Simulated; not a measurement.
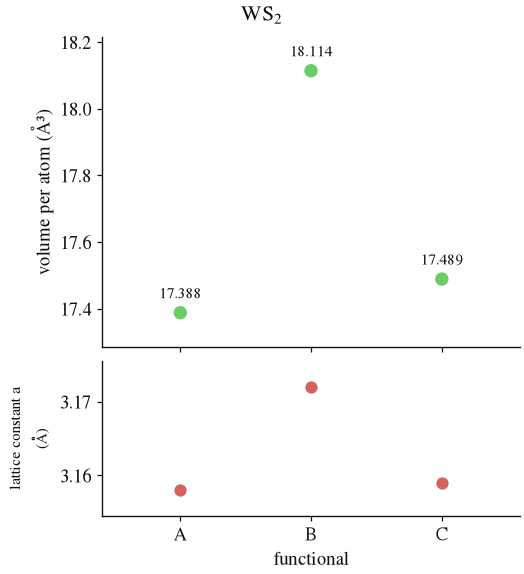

The plot gives the computed volume per atom by functional, with the lattice constant a below, for WS₂. The labels are replaced by letters. In alphabetical order the cases are: PBE-D3(BJ); PBE-D4; r2SCAN+rVV10.

How it was computed, with an electronic-structure code: relaxed lattice of one prototype by several density functionals, zero stress, symmetry kept, spin-unpolarised plane waves.

prototype 3R (MoS2) bulk; atoms in cell 3; periodic directions 3.

Question: Which letter stands for which functional?

Answer: A: PBE-D3(BJ) (17.4 Å³); B: r2SCAN+rVV10 (18.1 Å³); C: PBE-D4 (17.5 Å³).

Run times: 3 timed runs behind this (inputs of 3 atoms) needed 5.3 to 43 s of wall time each, on 4 threads of Intel Xeon 6975P-C (Granite Rapids). The hosts were shared with other jobs. The program was a development build.
